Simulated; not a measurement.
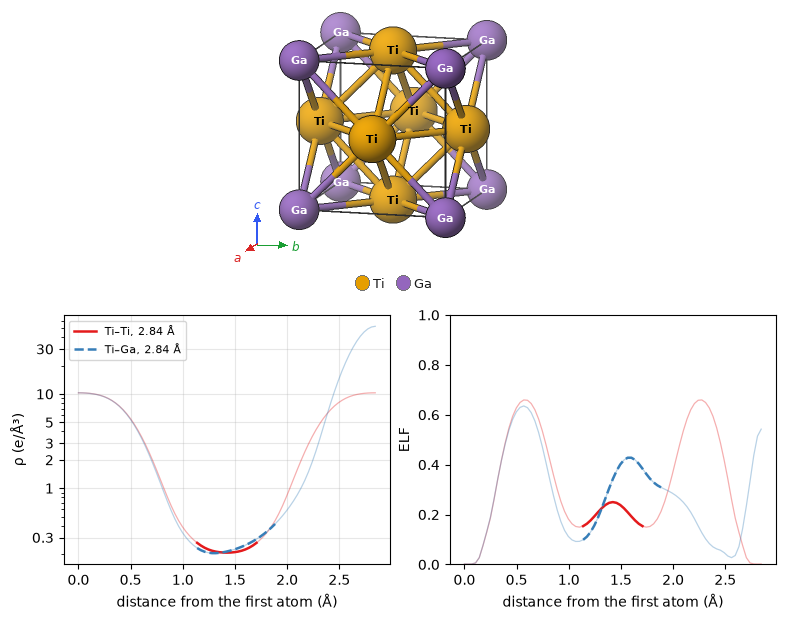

Figure. Ti3Ga. Valence pseudo-density and electron localisation function along straight lines between neighbouring atoms. Thin, pale parts lie inside the atomic spheres. The structure is drawn too.

Space group Pm-3m; a generated structure, not necessarily the stable one; computed without spin polarisation.

The calculation used DFT PBE, scalar-relativistic, plane waves, PAW.

Core electrons are frozen (PAW), and the valence fields are smoothed inside the atomic spheres.

> What can be read from the curves?

Ti–Ti (2.84 Å): ρ is about 0.21 e/Å³ halfway; the ELF is about 0.25 at the midpoint; no shared electron pair shows on this line.
Ti–Ga (2.84 Å): the density is about 0.21 e/Å³ at the midpoint; the ELF is about 0.35 at the midpoint.

The PBE single point behind this (4 atoms in its input) took 61 s of wall time on one thread of Intel Xeon at 2.5 GHz (Skylake/Cascade Lake), with a peak memory of 0.44 GiB. The host was shared, so the time is rough. The program was a development build.
